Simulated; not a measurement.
Run report: LiCl, GW calculation

LiCl (4 atoms in the cell), computed with G0W0 on PBE, plane waves, PAW, no spin polarisation.

The structure was built on a prototype by a generator. The geometry comes from this level: r2SCAN. It belongs to a series of runs on one base structure; here: bands and screening cutoff.

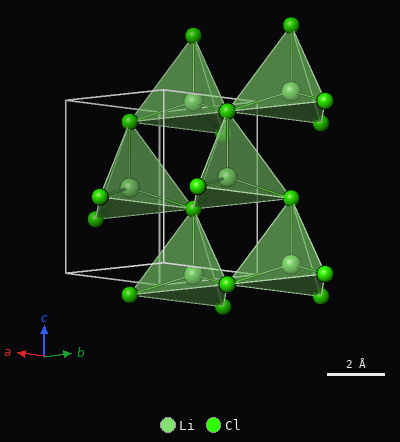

**Figure 1.** The structure as given in the input (polyhedral view of the cell of the calculation, repeated 1 × 2 × 1, seen at an oblique angle; polyhedra are completed across the faces of the cell).

### Summary

- outcome: converged
- space group (tolerance 0.01 Å): P6₃mc (186)
- electrons treated: 20
- free energy: −2575.7666 eV
- Fermi energy: −0.163 eV
- gap on the k-point mesh: 6.02 eV
- quasiparticle gap on the mesh: 8.72 eV
- hardware: 2 threads of Intel Xeon (Granite Rapids), 128 GiB of memory available, shared host
- wall time: 2.2 min (CPU time 4.2 min)
- peak memory: 0.88 GiB

### Remarks

The GW levels are not extrapolated in basis or mesh.

### Input
```yaml
crystal:
  lattice:
    - [3.8941840783, 0.0, 0.0]
    - [-1.9470920392, 3.3724623388, 0.0]
    - [0.0, 0.0, 6.224457506]
  atoms:
    - { symbol: Li, position: [0.3333333333, 0.6666666667, -0.0031270676] }
    - { symbol: Li, position: [0.6666666667, 0.3333333333, 0.4968729324] }
    - { symbol: Cl, position: [0.3333333333, 0.6666666667, 0.3781270676] }
    - { symbol: Cl, position: [0.6666666667, 0.3333333333, 0.8781270676] }
kpoints:
  mp_grid: { grid: [6, 6, 2] }
hamiltonian:
  xc: pbe
scf:
  occupations: { method: fixed }
gw:
  n_empty_bands: 307
  ecut_chi: 140
  qp_bands: [v2, c2]
  qp_kpoints: band_edges
  screening: { model: contour_deformation }
```

Launch command:
```bash
dft run input.yaml --threads 2 --pin off --max-ram 3686MiB --backend cpu --events-out ev --progress --plain --runs-dir out
```

### The program's output
```
Engine: dft, x86_64-unknown-linux-gnu
Pseudopotentials: kind: paw
Pseudopotential: Li, paw, valence charge 3, recommended cutoff 420 eV (normal), Li.paw
Pseudopotential: Cl, paw, valence charge 7, recommended cutoff 420 eV (normal), Cl.paw
Functional definition: PBE
  parameter kappa = 0.804
  parameter beta = 0.06672455060314922
  exchange = pbe_x(kappa = kappa, mu = beta*pi^2/3)
  correlation = pbe_c(beta = beta)
Crystal: 4 atoms, lattice volume = 81.746 Å³
Basis set: ecut = 420 eV, 1617 PW (Γ)
Bands: 14, of which v1, the nominal top of the filled ones, is band 10 counted from 1 (9 counted from 0)
Symmetry: 12 space group operations
Space group: P63mc (ITA 186), of the structure as read, at distance tolerance 4.3e-5 Å
k-points: 14 of 72
Non-local potential: Li, projectors of the file, l = 0: 3, l = 1: 2, l = 2: 1
Non-local potential: Cl, projectors of the file, l = 0: 2, l = 1: 2, l = 2: 2
PAW form: soft (Blöchl's): semilocal exchange-correlation on the pseudo side does not see the compensation charge
PAW one-centre angular grid: Li, 110 points (default); XC on 64 Gauss nodes
PAW one-centre angular grid: Cl, 110 points (default); XC on 64 Gauss nodes
Initial density: superposition of atomic densities (neutral atoms: chi_scale 0, normalization atom), corrected by the library's trained network
Initial wavefunctions: pseudopotential atomic-orbital guess
Functional: x = pbe(κ = 0.804, μ = 0.2195149727645171), c = pbe(β = 0.06672455060314922)
SCF iter   1: F=—  HF=-2575.767210 eV  |F-HF|=—  |Δ(HF+E_count)|=         —  Δρ=3.44e-4  dr2=6.71e-5  ethr=1.77e-3  ⟨swp⟩=4.2  Hψ=952  notcnv=0  defer=25
preconditioner: auto → Resta (q_TF=auto, 2.158 Å⁻¹)  ε∞=2.7  [insulator: Δε(μ)=6.026 eV  Ē_g=12.676 eV  n_scr=22 (ndim 8)  ℏωp=16.4 eV  f_vac=0.045  ε∞_Penn≈2.7]
SCF iter   2: F=—  HF=-2575.766641 eV  |F-HF|=—  |Δ(HF+E_count)|=   5.68e-4  Δρ=2.36e-4  dr2=6.03e-5  ethr=3.35e-7  ⟨swp⟩=2.3  Hψ=470  notcnv=0  defer=28
SCF iter   3: F=—  HF=-2575.766626 eV  |F-HF|=—  |Δ(HF+E_count)|=   1.54e-5  Δρ=1.30e-4  dr2=1.87e-5  ethr=3.01e-7  ⟨swp⟩=2.0  Hψ=285  notcnv=0  defer=28
SCF iter   4: F=—  HF=-2575.766633 eV  |F-HF|=—  |Δ(HF+E_count)|=   7.14e-6  Δρ=4.76e-5  dr2=1.67e-6  ethr=9.37e-8  ⟨swp⟩=2.0  Hψ=310  notcnv=0  defer=28
SCF iter   5: F=—  HF=-2575.766637 eV  |F-HF|=—  |Δ(HF+E_count)|=   3.58e-6  Δρ=3.02e-5  dr2=7.53e-7  ethr=8.37e-9  ⟨swp⟩=2.0  Hψ=292  notcnv=0  defer=28
SCF iter   6: F=-2575.766636 eV  HF=-2575.766636 eV  |F-HF|=2.37e-8  |Δ(HF+E_count)|=   2.10e-7  Δρ=6.42e-6  dr2=3.47e-8  ethr=5.00e-10  ⟨swp⟩=4.6  Hψ=928  notcnv=0
SCF 1 converged in 6 iterations: F = -2575.766636 eV  dr2 = 3.47e-8
  greatest PAW one-centre occupation: 1.000 electrons in one spin orbital (limit 2), on the Li atom at site 1 (counted from 0), in its partial waves of l = 0
NSCF: frozen V_eff on 14 k-points
G₀W₀ screening: q 1/14
G₀W₀ screening: q 2/14 (q-point 11)
G₀W₀ screening: q 3/14 (q-point 12)
G₀W₀ screening: q 4/14 (q-point 3)
G₀W₀ screening: q 5/14 (q-point 4)
G₀W₀ screening: q 6/14 (q-point 5)
G₀W₀ screening: q 7/14 (q-point 6)
G₀W₀ screening: q 8/14 (q-point 9)
G₀W₀ screening: q 9/14 (q-point 10)
G₀W₀ screening: q 10/14 (q-point 7)
G₀W₀ screening: q 11/14 (q-point 8)
G₀W₀ screening: q 12/14 (q-point 13)
G₀W₀ screening: q 13/14 (q-point 14)
G₀W₀ screening: q 14/14 (q-point 2)
G₀W₀ self-energy: k 1/14
G₀W₀ self-energy: k 2/14
G₀W₀ self-energy: k 3/14
G₀W₀ self-energy: k 4/14
G₀W₀ self-energy: k 5/14
G₀W₀ self-energy: k 6/14
G₀W₀ self-energy: k 7/14
G₀W₀ self-energy: k 8/14
G₀W₀ self-energy: k 9/14
G₀W₀ self-energy: k 10/14
G₀W₀ self-energy: k 11/14
G₀W₀ self-energy: k 12/14
G₀W₀ self-energy: k 13/14
G₀W₀ self-energy: k 14/14
SCF converged after 6 iterations
Free energy (F): -2575.766636 eV
Harris-Foulkes:  -2575.766636 eV  (|F-HF|=2.37e-8)
Internal energy: -2575.766636 eV  (E = F + TS)
E sigma→0 (E₀):  -2575.766636 eV
Fermi energy:    -0.163165 eV
--- Per-component energies (eV) ---
  E_band       = -236.236363
  E_kinetic    = 367.802731
  E_local      = -794.728113  (includes V_loc(G=0)·N_el)
  E_nonlocal   = -9.296434
  E_hartree    = 246.511992
  E_xc         = -237.112671
  E_vxc        = -273.460385  (∫ρ·V_xc dr)
  E_paw        = -1360.996867  (= ΣΔE_a)
  E_vpaw       = -19.574970  (= ΣTr[D̂ρ^β])
  E_aug_tail   = 0.000208  (compensation charges beyond the density's cutoff)
  E_ewald      = -787.947482
  E_smearing   = -0.000000  (= −TS)
  E_closure    = -0.000000  (closes the sum)
  Σ components = -2575.766636   (vs F -2575.766636, Δ=0.00e0)
--- Band table (eV; the first three rows and the last of 14) ---
  k-point 0: bands = ["-43.0405", "-43.0389", "-12.9609", "-12.6372", "-2.2776", "-0.5819", "-0.5819", "-0.2465", "-0.2465", "-0.1632", "5.8570", "8.0568", "9.7373", "9.7373"]
  k-point 1: bands = ["-43.0397", "-43.0397", "-12.8057", "-12.8057", "-1.3357", "-1.3357", "-0.4177", "-0.4177", "-0.4177", "-0.4177", "7.1690", "7.1690", "9.9465", "9.9465"]
  k-point 2: bands = ["-43.0402", "-43.0387", "-12.9001", "-12.6125", "-2.1335", "-0.9726", "-0.7356", "-0.6654", "-0.3092", "-0.2499", "6.4518", "8.5753", "9.6188", "9.8326"]
  k-point 13: bands = ["-43.0386", "-43.0386", "-12.5991", "-12.5991", "-1.7154", "-1.7154", "-1.6229", "-1.6229", "-0.5891", "-0.5891", "8.5243", "8.5243", "8.7230", "8.7230"]
--- G₀W₀: contour deformation, 6 samples at zero and on the imaginary axis and 1 off it, 72 q-points, 307 empty bands' worth ---
  eigenvalues of the whole cell's RPA ε∞ on this k-mesh (on a slab, of 1 + 4πα/V) = 2.2903, 2.2903, 2.3198; static W/v taken at q = 0 is 0.433448
  bands read: the sum over 317 bands ends inside a degenerate multiplet in 8 slots, whose members it reads at an even weight; the widest, k=1: bands 315 to 318 (counted from 1) at 3/4 each
  gw.qp_kpoints: band_edges: 14 of 14 stored k-points solved, in 1 pass; an edge of the gap read off the rows below is read off those points alone
    ik  band        ε_KS         Σx   Σc(E_QP)       V_xc       Z   E_QP_lin       E_QP  E_QP is
     0     9     -0.2465   -21.1664     2.3177   -16.8232  0.8058    -2.3135    -2.2720  root
     0    10     -0.1632   -21.2454     2.3269   -16.8962  0.8054    -2.2270    -2.1855  root
     0    11      5.8570    -4.6161    -3.1674    -8.4609  0.8598     6.5375     6.5344  root
     0    12      8.0568    -4.4694    -3.3484    -8.7943  0.8547     9.0405     9.0333  root
     1     9     -0.4177   -20.9822     2.3550   -16.5741  0.8051    -2.5146    -2.4707  root
     1    10     -0.4177   -20.9822     2.3550   -16.5741  0.8051    -2.5146    -2.4707  root
     1    11      7.1690    -4.9719    -3.2853    -9.0803  0.8536     7.9971     7.9921  root
     1    12      7.1690    -4.9719    -3.2853    -9.0803  0.8536     7.9971     7.9921  root
     2     9     -0.3092   -21.1059     2.3337   -16.7363  0.8054    -2.3875    -2.3451  root
     2    10     -0.2499   -21.1380     2.3413   -16.7622  0.8051    -2.3269    -2.2844  root
     2    11      6.4518    -4.9491    -3.2130    -8.9037  0.8560     7.1974     7.1935  root
     2    12      8.5753    -4.4746    -3.4143    -8.9147  0.8520     9.6096     9.6012  root
     3     9     -0.5300   -20.8294     2.3757   -16.3840  0.8047    -2.6449    -2.5996  root
     3    10     -0.5300   -20.8294     2.3757   -16.3840  0.8047    -2.6449    -2.5996  root
     3    11      7.4248    -4.8266    -3.2966    -8.9725  0.8527     8.2796     8.2741  root
     3    12      7.4248    -4.8266    -3.2966    -8.9725  0.8527     8.2796     8.2741  root
     4     9     -0.5095   -20.7919     2.3839   -16.3365  0.8044    -2.6266    -2.5809  root
     4    10     -0.4517   -20.9525     2.3677   -16.5255  0.8048    -2.5554    -2.5109  root
     4    11      7.3738    -4.5472    -3.2585    -8.6571  0.8542     8.2306     8.2251  root
     4    12      8.4355    -3.6825    -3.3047    -7.9299  0.8551     9.3852     9.3782  root
     5     9     -0.7390   -20.5789     2.4189   -16.0590  0.8039    -2.8882    -2.8400  root
     5    10     -0.7390   -20.5789     2.4189   -16.0590  0.8039    -2.8882    -2.8400  root
     5    11      7.3741    -4.0321    -3.2207    -8.1190  0.8570     8.2459     8.2404  root
     5    12      7.3741    -4.0321    -3.2207    -8.1190  0.8570     8.2459     8.2404  root
     6     9     -0.7699   -20.3938     2.4223   -15.8648  0.8039    -2.9257    -2.8767  root
     6    10     -0.5249   -20.8771     2.3854   -16.4205  0.8044    -2.6415    -2.5960  root
     6    11      7.6791    -3.9310    -3.2104    -8.0309  0.8564     8.5745     8.5686  root
     6    12      7.7980    -3.8171    -3.2006    -7.8962  0.8574     8.6822     8.6765  root
     7     9     -0.7656   -20.5644     2.4446   -16.0076  0.8033    -2.9273    -2.8778  root
     7    10     -0.7656   -20.5644     2.4446   -16.0076  0.8033    -2.9273    -2.8778  root
     7    11      7.2163    -3.7127    -3.1776    -7.7467  0.8594     8.0780     8.0728  root
     7    12      7.2163    -3.7127    -3.1776    -7.7467  0.8594     8.0780     8.0728  root
     8     9     -0.5490   -20.7812     2.3806   -16.3266  0.8047    -2.6686    -2.6229  root
     8    10     -0.4228   -20.9233     2.3714   -16.4923  0.8046    -2.5270    -2.4824  root
     8    11      7.3326    -5.0080    -3.3028    -9.1363  0.8517     8.1634     8.1582  root
     8    12      8.6924    -4.0438    -3.3333    -8.3406  0.8510     9.6636     9.6559  root
     9     9     -0.6484   -20.6719     2.4061   -16.1751  0.8042    -2.7864    -2.7391  root
     9    10     -0.6484   -20.6719     2.4061   -16.1751  0.8042    -2.7864    -2.7391  root
     9    11      7.6373    -4.4742    -3.2788    -8.6275  0.8534     8.5177     8.5118  root
     9    12      7.6373    -4.4742    -3.2788    -8.6275  0.8534     8.5177     8.5118  root
    10     9     -0.7780   -20.4717     2.4276   -15.9357  0.8038    -2.9354    -2.8864  root
    10    10     -0.7111   -20.6257     2.4290   -16.0920  0.8037    -2.8645    -2.8158  root
    10    11      7.8182    -3.6296    -3.1866    -7.6903  0.8573     8.6980     8.6922  root
    10    12      8.3699    -4.3309    -3.3082    -8.5225  0.8512     9.2596     9.2533  root
    11     9     -0.6369   -20.7268     2.4159   -16.2201  0.8038    -2.7751    -2.7277  root
    11    10     -0.6369   -20.7268     2.4159   -16.2201  0.8038    -2.7751    -2.7277  root
    11    11      7.6966    -4.0159    -3.2459    -8.1548  0.8558     8.5956     8.5896  root
    11    12      7.6966    -4.0159    -3.2459    -8.1548  0.8558     8.5956     8.5896  root
    12     9     -1.0053   -20.3746     2.5025   -15.7175  0.8022    -3.2135    -3.1599  root
    12    10     -1.0053   -20.3746     2.5025   -15.7175  0.8022    -3.2135    -3.1599  root
    12    11      7.5598    -3.0444    -3.1200    -7.0023  0.8615     8.4028     8.3977  root
    12    12      9.2705    -4.9196    -3.3742    -9.1638  0.8428    10.1475    10.1405  root
    13     9     -0.5891   -20.8009     2.4102   -16.3070  0.8038    -2.7197    -2.6729  root
    13    10     -0.5891   -20.8009     2.4102   -16.3070  0.8038    -2.7197    -2.6729  root
    13    11      8.5243    -3.9543    -3.4184    -8.4152  0.8530     9.5755     9.5668  root
    13    12      8.5243    -3.9543    -3.4184    -8.4152  0.8530     9.5755     9.5668  root
```

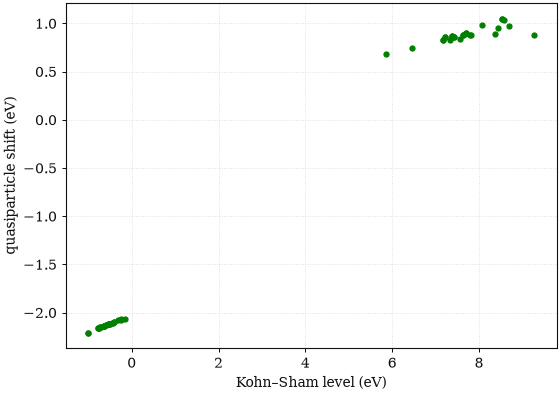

**Figure 2.** Quasiparticle corrections (linearised) against the Kohn–Sham levels, for the bands and k-points computed. On this mesh the gap goes from 6.02 to 8.72 eV.
